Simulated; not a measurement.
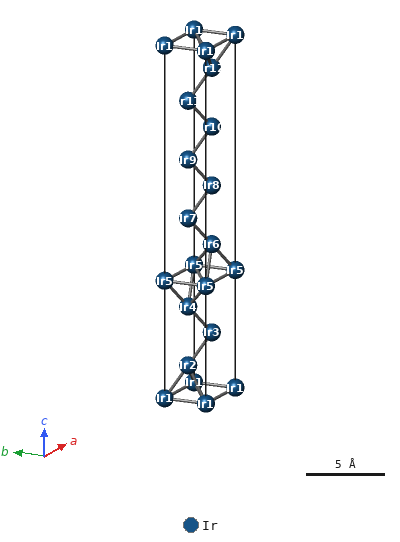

**Figure 1.** The input geometry (ball-and-stick view of the cell of the calculation, seen at an oblique angle; atoms are numbered from 1 in the order of the input). Near neighbours in the crystal (not all of them lie inside the picture): Ir has 12 Ir at 2.73 to 2.75 Å.

## Geometry relaxation of Ir

The run: geometry relaxation of Ir (P-6m2, 12 atoms in the cell). Method and program: DFT PBE, scalar-relativistic, plane waves, PAW.

The structure was built on a prototype by a generator; it need not be a known phase. The run did not end well. It belongs to a series of runs on one base structure; here: stacking ABCBACBCBCBC. Figures and captions count atoms from 1; the log counts them from 0 in places.

### Input
```yaml
crystal:
  lattice:
    - [2.7481083567, 0.0, 0.0]
    - [-1.3740541784, 2.3799316493, 0.0]
    - [0.0, 0.0, 26.7189744125]
  atoms:
    - { symbol: Ir, position: [0.0, 0.0, 0.0] }
    - { symbol: Ir, position: [0.3333333333, 0.6666666667, 0.0833333333] }
    - { symbol: Ir, position: [0.6666666667, 0.3333333333, 0.1666666667] }
    - { symbol: Ir, position: [0.3333333333, 0.6666666667, 0.25] }
    - { symbol: Ir, position: [0.0, 0.0, 0.3333333333] }
    - { symbol: Ir, position: [0.6666666667, 0.3333333333, 0.4166666667] }
    - { symbol: Ir, position: [0.3333333333, 0.6666666667, 0.5] }
    - { symbol: Ir, position: [0.6666666667, 0.3333333333, 0.5833333333] }
    - { symbol: Ir, position: [0.3333333333, 0.6666666667, 0.6666666667] }
    - { symbol: Ir, position: [0.6666666667, 0.3333333333, 0.75] }
    - { symbol: Ir, position: [0.3333333333, 0.6666666667, 0.8333333333] }
    - { symbol: Ir, position: [0.6666666667, 0.3333333333, 0.9166666667] }
basis:
  ecutwfc: 420
kpoints:
  mp_grid: { grid: [18, 18, 2] }
hamiltonian:
  xc: pbe
scf:
  occupations: { method: gaussian, width: 0.1 }
output:
  forces: true
  stress: true
  eigenvalues: true
  populations: true
relax:
  adjacent_minimum: "off"
  f_tol: 0.01
  max_steps: 45
  cell: { stress_tol: 0.05 }
```

Run on 1 thread of AMD EPYC (Zen 3), 189 GiB of memory available, shared host.

Launched with:
```bash
dft run input.yaml --threads 1 --pin off --max-ram 2560MiB --backend cpu --events-out ev --progress --plain --runs-dir out
```

### The program's output
```
Engine: dft, x86_64-unknown-linux-gnu
Pseudopotentials: kind: paw
Pseudopotential: Ir, paw, valence charge 17, recommended cutoff 420 eV (normal), Ir.paw
Functional definition: PBE
  parameter kappa = 0.804
  parameter beta = 0.06672455060314922
  exchange = pbe_x(kappa = kappa, mu = beta*pi^2/3)
  correlation = pbe_c(beta = beta)
Crystal: 12 atoms, lattice volume = 174.750 Å³
Basis set: ecut = 420 eV, 3419 PW (Γ), exchange–correlation on 40×40×360 points (8 copies of the dense FFT grid, shifted against one another)
Bands: 123, of which v1, the nominal top of the filled ones, is band 102 counted from 1 (101 counted from 0)
Symmetry: 12 space group operations
Space group: P-6m2 (ITA 187), of the structure as read, at distance tolerance 5.6e-5 Å
k-points: 74 of 648 (time reversal used)
Non-local potential: Ir, projectors of the file, l = 0: 3, l = 1: 2, l = 2: 2, l = 3: 1
PAW form: soft (Blöchl's): semilocal exchange-correlation on the pseudo side does not see the compensation charge
PAW one-centre angular grid: Ir, 590 points (default); XC on 64 Gauss nodes
Initial density: superposition of atomic densities (neutral atoms: chi_scale 0, normalization atom), corrected by the library's trained network
Initial wavefunctions: pseudopotential atomic-orbital guess
Functional: x = pbe(κ = 0.804, μ = 0.2195149727645171), c = pbe(β = 0.06672455060314922)
SCF iter   1: F=—  HF=-143223.266564 eV  |F-HF|=—  |Δ(HF+E_count)|=         —  Δρ=6.62e-3  dr2=2.75e-1  ethr=1.77e-3  ⟨swp⟩=4.9  Hψ=28401  notcnv=0  defer=184
preconditioner: auto → Kerker (q_TF=auto, 2.800 Å⁻¹)  [metal: Δε(μ)=0.005 eV  Ē_g=6.929 eV  σ=0.100 eV  W_gap=0.03  n_scr=64 (ndim 8)  ℏωp=29.2 eV  f_vac=0.000  D(μ)=13.35/eV (n_scr^D=168)]
SCF iter   2: F=—  HF=-143223.284317 eV  |F-HF|=—  |Δ(HF+E_count)|=   1.78e-2  Δρ=3.86e-3  dr2=1.30e-1  ethr=1.35e-4  ⟨swp⟩=1.0  Hψ=10508  notcnv=0  defer=210
SCF iter   3: F=—  HF=-143223.289736 eV  |F-HF|=—  |Δ(HF+E_count)|=   5.42e-3  Δρ=5.65e-4  dr2=6.73e-3  ethr=6.37e-5  ⟨swp⟩=1.0  Hψ=8426  notcnv=0  defer=210
SCF iter   4: F=—  HF=-143223.289658 eV  |F-HF|=—  |Δ(HF+E_count)|=   7.82e-5  Δρ=1.58e-4  dr2=3.63e-4  ethr=3.30e-6  ⟨swp⟩=1.0  Hψ=8431  notcnv=0  defer=210
SCF iter   5: F=—  HF=-143223.289668 eV  |F-HF|=—  |Δ(HF+E_count)|=   1.03e-5  Δρ=5.31e-5  dr2=2.53e-5  ethr=1.78e-7  ⟨swp⟩=1.0  Hψ=8424  notcnv=0  defer=210
SCF iter   6: F=—  HF=-143223.289582 eV  |F-HF|=—  |Δ(HF+E_count)|=   8.59e-5  Δρ=8.89e-6  dr2=3.70e-7  ethr=1.24e-8  ⟨swp⟩=1.0  Hψ=8502  notcnv=0  defer=210
SCF iter   7: F=-143223.289582 eV  HF=-143223.289582 eV  |F-HF|=3.34e-8  |Δ(HF+E_count)|=   4.02e-8  Δρ=1.78e-6  dr2=3.71e-8  ethr=4.90e-11  ⟨swp⟩=8.6  Hψ=31625  notcnv=0
SCF 1 converged in 7 iterations: F = -143223.289582 eV  dr2 = 3.71e-8
  greatest PAW one-centre occupation: 1.000 electrons in one spin orbital (limit 2), on the Ir atom at site 4 (counted from 0), in its partial waves of l = 0
relax step   1: F+E_penalty+E_count = -143223.28958200 eV  Δ(F+E_penalty+E_count) = +0.000e0 eV  max|allowed force component| = 1.515e-1 eV/Å  Δτ_max = 0.0000 Å  P = -0.775 GPa  Ω = 174.750 Å³  (7 SCF iters, dr2 threshold 1.00e-7 eV, accepted)
Crystal: 12 atoms, lattice volume = 173.420 Å³
Initial density: handed on by an earlier stage of this run
Initial wavefunctions: those handed on with the density
iter 1 solved again at ethr=3.72e-5 eV; its pass at ethr=3.10e-3 eV (dr2=7.59e-2 eV) is discarded
SCF iter   1: F=—  HF=-143223.284204 eV  |F-HF|=—  |Δ(HF+E_count)|=         —  Δρ=2.71e-3  dr2=7.60e-2  ethr=3.72e-5  ⟨swp⟩=1.9  Hψ=35091  notcnv=0
preconditioner: auto → Kerker (q_TF=auto, 2.803 Å⁻¹)  [metal: Δε(μ)=0.002 eV  Ē_g=6.991 eV  σ=0.100 eV  W_gap=0.01  n_scr=64 (ndim 8)  ℏωp=29.3 eV  f_vac=0.000  D(μ)=13.09/eV (n_scr^D=156)]
SCF iter   2: F=—  HF=-143223.283243 eV  |F-HF|=—  |Δ(HF+E_count)|=   9.61e-4  Δρ=1.42e-3  dr2=2.79e-2  ethr=3.72e-5  ⟨swp⟩=1.0  Hψ=9102  notcnv=0
SCF iter   3: F=—  HF=-143223.282818 eV  |F-HF|=—  |Δ(HF+E_count)|=   4.25e-4  Δρ=1.52e-4  dr2=1.29e-3  ethr=1.37e-5  ⟨swp⟩=1.0  Hψ=9102  notcnv=0
SCF iter   4: F=—  HF=-143223.282793 eV  |F-HF|=—  |Δ(HF+E_count)|=   2.46e-5  Δρ=5.40e-5  dr2=9.06e-5  ethr=6.33e-7  ⟨swp⟩=1.0  Hψ=9102  notcnv=0
SCF iter   5: F=—  HF=-143223.282706 eV  |F-HF|=—  |Δ(HF+E_count)|=   8.71e-5  Δρ=1.45e-5  dr2=5.14e-6  ethr=4.44e-8  ⟨swp⟩=1.0  Hψ=9102  notcnv=0
```

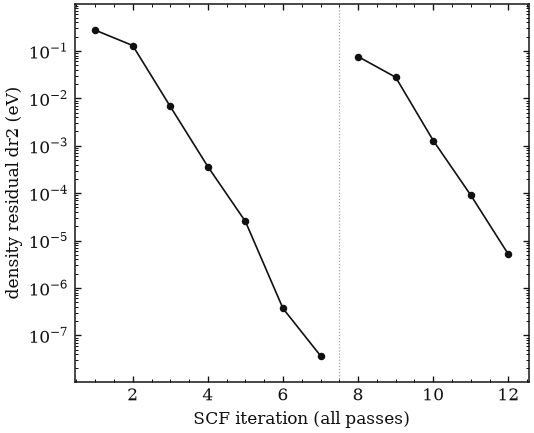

**Figure 2.** Convergence of the self-consistent field: density residual dr2 against the SCF iteration. Dotted lines part the SCF passes that the log prints in full.

### What the run reported

- outcome: stopped at the time limit
- space group (tolerance 0.01 Å): P-6m2 (187)
- wall time: 11 min
- peak memory: 1.2 GiB

### Diagnosis

The run was cut off by its time limit, so the output is incomplete.
